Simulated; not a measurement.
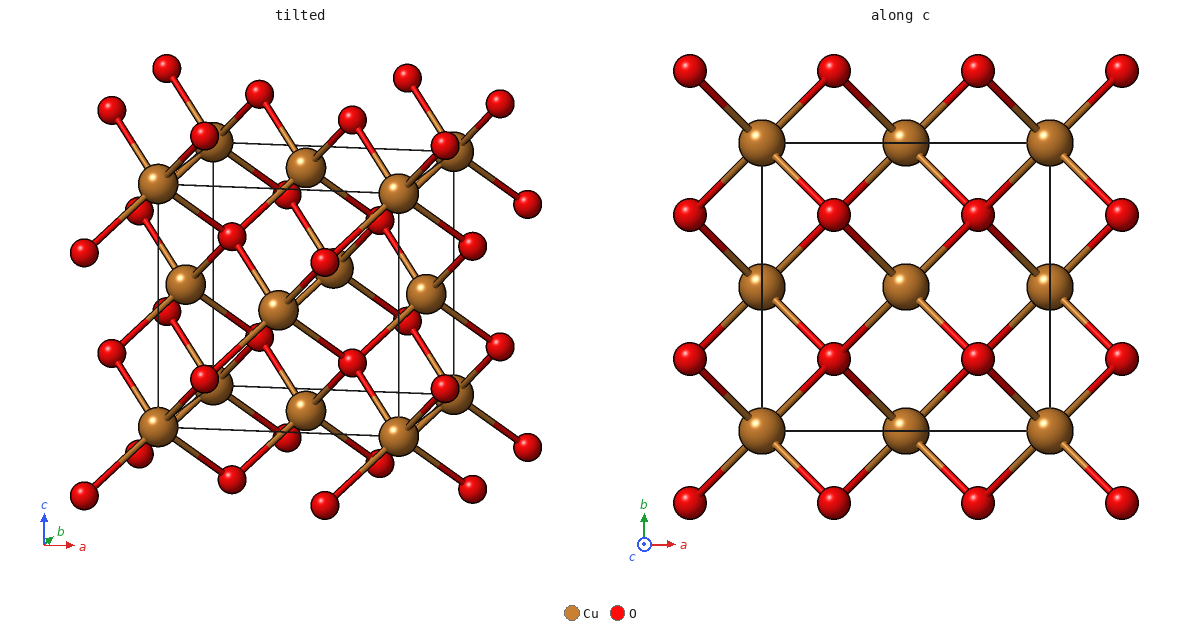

View slightly off an axis and along the c axis, drawn as a ball-and-stick model. The lines enclose the conventional unit cell; boundary atoms appear with their images. Some atoms of the next cells are drawn as well. Cell: a = 4.51 Å, b = 4.51 Å, c = 4.51 Å, α = 90.00°, β = 90.00°, γ = 90.00°.

The model is a generated cell, made by putting these elements into a known structure type (the compound may or may not exist in this form); its atoms and cell weren't optimised. It was run through an electronic-structure code as a DFT input.

Q: Caption:

A: Its composition is CuO. The space group is F-43m (No. 216); the lattice is face-centred cubic. It belongs to the family called zinc blende (sphalerite type). Atoms per cell: 8 (4 Cu, 4 O). Each Cu has four O in a tetrahedral arrangement at about 2.0 Å. Each O is bonded to four Cu in a tetrahedral arrangement at about 2.0 Å. The bonds build a three-dimensional framework.

Computational set-up: DFT, PAW plane waves, PBE+U, a basis cut at 420 eV, k-points about 0.27 Å⁻¹ apart, Fermi-Dirac smearing of 0.031 eV, U_eff = 5.03 eV on Cu d, collinear spins.

Q: Which atoms carry magnetic moments in this run, and how do they order?

A: The state reached is ferromagnetic. Sizes: Cu 0.4 μB and O 0.4 μB; net moment 0.8 μB in the run's cell of 2 atoms.

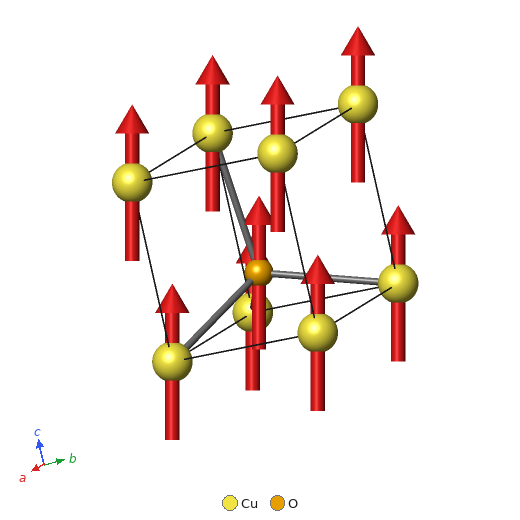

Site moments above 0.25 μB as arrows, small induced ones on non-metal atoms left out (red along the largest or up, blue against, purple across). The run's cell of 2 atoms is drawn, so axes and origin can differ from the first picture.

Q: Is it conducting or gapped at this level?

A: No gap: in this calculation bands cross the Fermi level.

Q: How are the electrons shared out in a Bader analysis?

A: Cu +0.95 e; O -0.95 e.

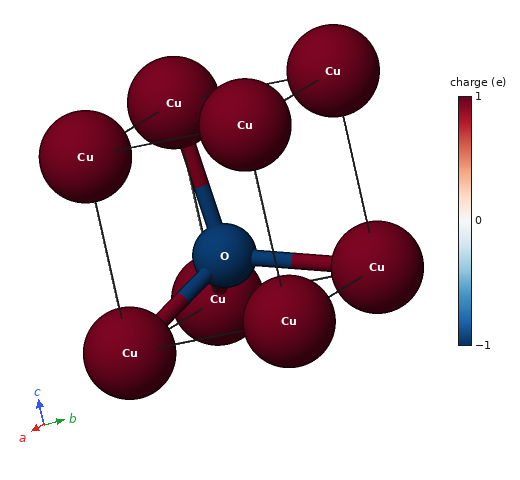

The atoms coloured by those charges. The run's cell of 2 atoms is drawn, so axes and origin can differ from the first picture.

Q: Are forces and stress small enough to call this relaxed?

A: No. All forces vanish to within 0.01 eV/Å. The pressure is 5.5 GPa, so the cell would expand.

Time and hardware: the run behind this (2 atoms in its input) took 34 s (wall time) on one thread (processor not recorded). The program was a development build.
